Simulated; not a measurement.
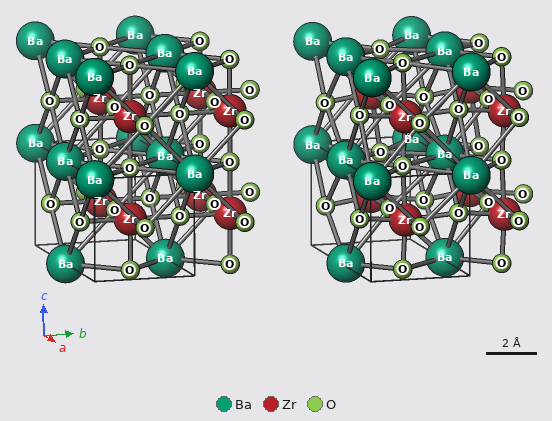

Two geometries of solid BaZrO₃ (built on the cubic perovskite type), drawn at one scale. One is the start of a relaxation, the other its converged end. Style: ball-and-stick. Shown: the cell of the calculation, repeated 1 × 2 × 2 with one cell outlined, slightly off an axis.

Method: DFT, PBEsol, plane waves, PAW. Set-up: plane-wave cutoff 420 eV; k-point mesh 2 × 4 × 4; occupations fermi dirac; smearing width 0.05 eV; no spin polarisation; cell and atoms relaxed; force threshold 0.01 eV/Å; at most 120 steps.

### Which geometry has the lower energy?

The left one is the relaxed one. Case: shaken. Over 5 accepted moves (7 points after the start) the energy falls by 160 meV per atom. Largest force component: 4.9 eV/Å at the start, 0.00024 eV/Å at the end. Pressure: 5.90 GPa at the start and 0.00 GPa at the end. The SCF was repeated twice at an unchanged geometry on a basis and grid sized afresh for the cell, which shifted the energy by 0.1 meV per atom at most. The largest move relative to the cell is that of a Zr atom, 0.27 Å roughly along [0 1 −1]. Largest moves by element: Zr 0.27 Å, O 0.25 Å, Ba 0.17 Å. The drawn cell changes as follows: a 8.380 → 8.362 Å (−0.2 %), b 4.142 → 4.181 Å (+0.9 %), c 4.214 → 4.181 Å (−0.8 %), α 89.7° → 90.0°; the volume changes by −0.1 %. Some distances before and after: O–Zr 2.474 → 2.090 Å, Ba–Zr 3.311 → 3.621 Å, Ba–O 2.667 → 2.956 Å, O–Zr 1.811 → 2.090 Å. Bond angles that change, for instance: Zr–O–Zr 158.8° → 180.0°, O–Zr–O 158.8° → 180.0°, O–Zr–O 111.1° → 90.0°. The space group (tolerance 0.01 Å) goes from P1 (No. 1) to Pm-3m (No. 221).

Timing: the PBEsol relaxation behind this (10 atoms in its input) needed 58 s on 2 threads of Arm Neoverse V1, with a peak memory of 0.46 GiB. The command was `dft run input.yaml --threads 2 --pin off --max-ram 2211MiB --backend cpu --events-out ev --progress --plain --runs-dir out`. The host was shared, so the time is rough. The program was a development build.
